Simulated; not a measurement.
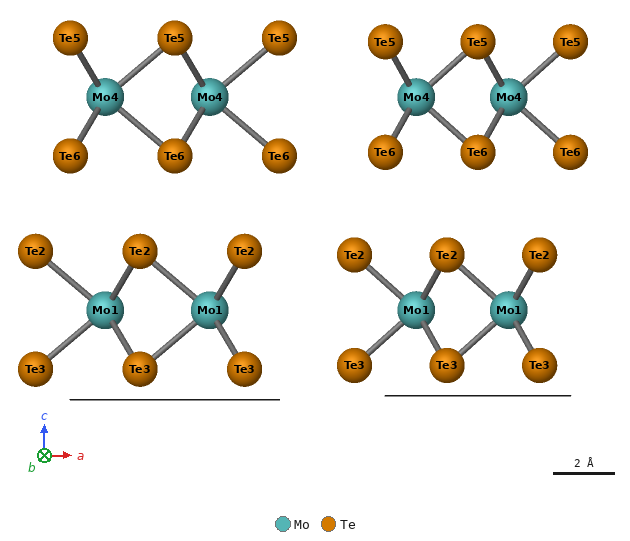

Two geometries of a slab of composition Te2Mo, drawn at one scale. One is the start of a relaxation, the other its converged end. The picture is a ball-and-stick view of the 2 × 1 repeat of the cell, outlined in the plane, without the vacuum, seen along the b axis.

Computed with DFT, PBE-D3(BJ), plane waves, PAW. (plane-wave cutoff 420 eV; k-point mesh 6 × 6 × 1; occupations fermi dirac; smearing width 0.02 eV; no spin polarisation; cell and atoms relaxed; force threshold 0.005 eV/Å)

Q: Which geometry has the lower energy?

A: The right one is the relaxed one. After 7 accepted moves (8 points after the start) the energy has fallen by 2.939 eV per cell of the calculation. Largest force component: 2.4 eV/Å at the start, 0.0015 eV/Å at the end. The SCF was repeated once at an unchanged geometry on a basis and grid sized afresh for the cell, which shifted the energy by 4.7 meV per cell of the calculation at most. The largest moves relative to the cell and the layer's centre, 0.12 Å, are those of Te3 and Te5. Te5 goes along the normal (−c). Mo stays in place. In the plane the drawn cell goes a 7.921 → 7.014 Å (−11.5 %), b 3.961 → 3.507 Å (−11.5 %). Among the contacts that change: Te2–Te2 3.961 → 3.507 Å, Mo1–Te2 2.995 → 2.717 Å. Among the angles between lasting bonds that change: Te5–Mo4–Te6 80.4° → 83.7°, Mo4–Te5–Mo4 82.8° → 80.3°, Te5–Mo4–Te5 82.8° → 80.3°. The program noted that it reset the height of the cell.

Time and hardware: the PBE-D3(BJ) relaxation behind this (6 atoms in its input) took 14 s on 4 threads of AMD EPYC 9R45 (Zen 5), with a peak memory of 1.3 GiB. Launch command: `dft run input.yaml --threads 4 --pin off --max-ram 5529MiB --backend cpu --events-out ev --progress --plain --runs-dir out`. The host was shared, so the time is rough. The program was a development build.
